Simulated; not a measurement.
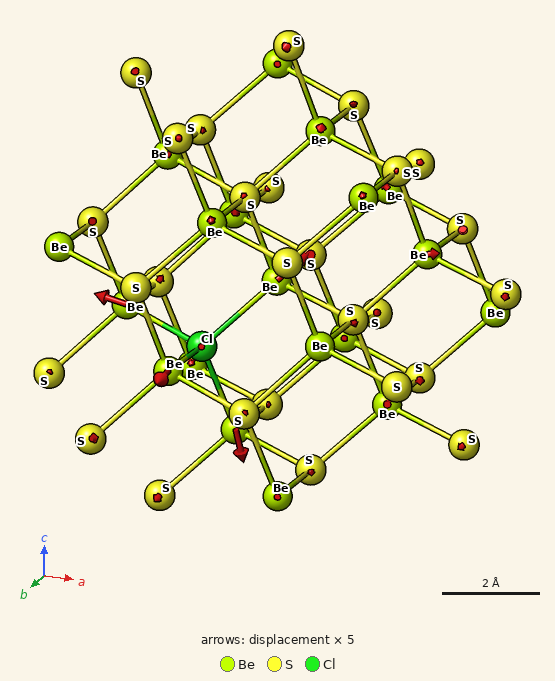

A relaxation of a defect cell of composition Be32S31Cl (cell charge +1). The starting structure is drawn; red arrows show the displacements, 5 times their true length.

The picture is a ball-and-stick view of the atoms within 5.8 Å of the atom that moves most (axes of the cell of the calculation (origin shifted)), seen from a free direction.

Method: DFT, PBEsol, PAW, plane waves. Settings: plane-wave cutoff 420 eV; k-point mesh 1 × 1 × 1; mesh shifted by (0.25, 0.25, 0.25); no spin polarisation; atoms relaxed in a fixed cell; force threshold 0.03 eV/Å; at most 80 steps.

> Which element moves most?

Beryllium: up to 0.18 Å, against 0.05 Å for sulfur.

> Describe the change and its energy.

The energy falls by 0.779 eV per cell of the calculation in 4 geometry steps. The largest force component goes from 1.2 to 0.004 eV/Å. The atom that moves furthest is a Be atom (0.18 Å along [1 −1 1]). Largest moves by element: Be 0.18 Å, S 0.05 Å, Cl 0.02 Å. The cell stays as it was. Among the contacts that change: Be–Cl 2.063 → 2.253 Å, Be–Cl 2.106 → 2.255 Å, Be–S 2.143 → 2.054 Å, Be–S 2.116 → 2.053 Å. Bond angles that change, for instance: Be–S–Be 110.8° → 104.8°, S–Be–Cl 110.7° → 105.0°, S–Be–S 108.1° → 113.3°. The run took 28 s on 8 threads of Arm Neoverse-V1, peak memory 1.3 GiB.

Limits of the set-up: the cell is charged, on a uniform background, and energies carry no finite-size correction.
